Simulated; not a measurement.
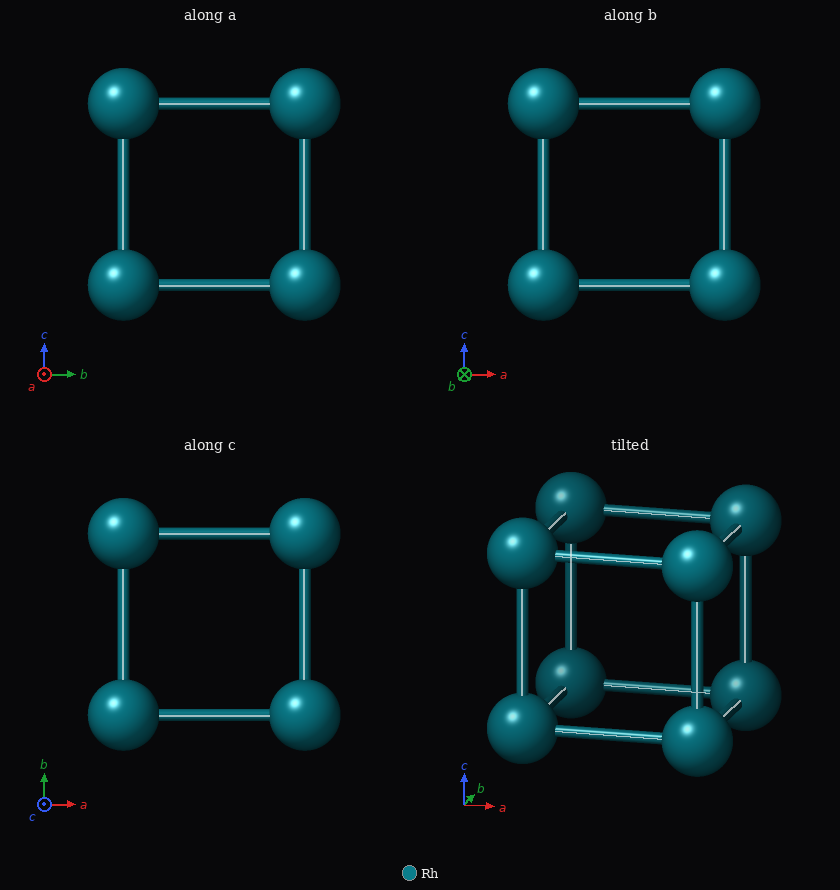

We look at a ball-and-stick model of the crystal along the a axis, along the b axis, along the c axis and slightly off an axis. Lines trace the edges of the conventional unit cell.

Lattice parameters: a = 2.536 Å, b = 2.536 Å, c = 2.536 Å, α = 90.00°, β = 90.00°, γ = 90.00°. Put a along x and b in the xy plane.

### Write down what is shown as a POSCAR file.

```
Rh
1.0
     2.536    0.000    0.000
     0.000    2.536    0.000
     0.000    0.000    2.536
Rh
1
Direct
  0.0000 0.0000 0.0000
```

The model was built from a structure type filled with this element by a generator (whether the element takes this form wasn't checked). Earlier steps of the study may have refined or changed the cell and positions. The program was used for an electronic-structure calculation on it.

Timing: the run behind this needed 10 s of wall time on one thread (processor not recorded). The program was a development build.
